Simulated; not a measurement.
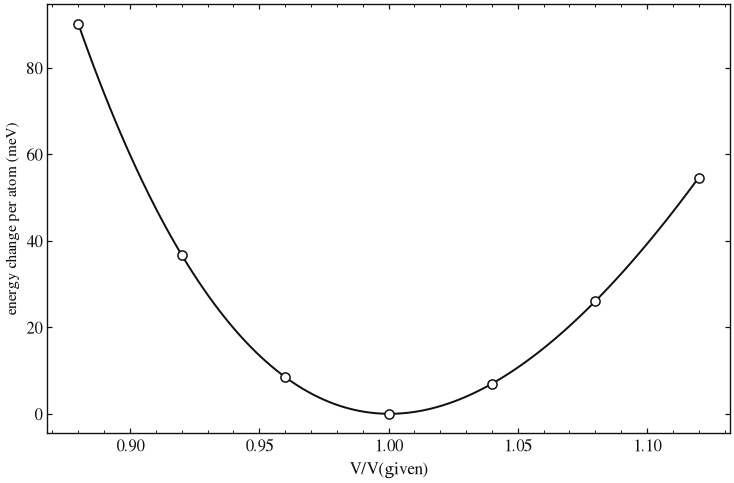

The plot gives the computed energy change per atom against V/V(given).

Calculation: plane-wave DFT, scalar-relativistic PAW made under PBE with cores redone for the functional, no dispersion; the given relaxed cell is scaled uniformly, energy at zero smearing counts from the unscaled cell, pressure at the given Fermi-Dirac smearing is positive in compression. Level: RPBE, no spin polarisation.

### For which of these solids was it computed?
A. Rh, Fm-3m (No. 225), 14.3 Å³/atom
B. Ba, Im-3m (No. 229), 68.3 Å³/atom
C. Cu, Fm-3m (No. 225), 12.4 Å³/atom

C, Cu: energy change per atom from 0.00 meV to 90.14 meV, V0 12.39 Å³/atom, B0 124 GPa. The others give: Ba, energy change per atom from 0.00 meV to 28.40 meV, V0 68.33 Å³/atom, B0 7.9 GPa; Rh, energy change per atom from 0 meV to 193 meV, V0 14.3 Å³/atom, B0 238 GPa.

Timing: 21 timed runs behind this (RPBE equation of state) took 0.71 to 6.8 s of wall time each (median 4.7 s), on 1 to 4 threads (processor not recorded). The program was a development build.
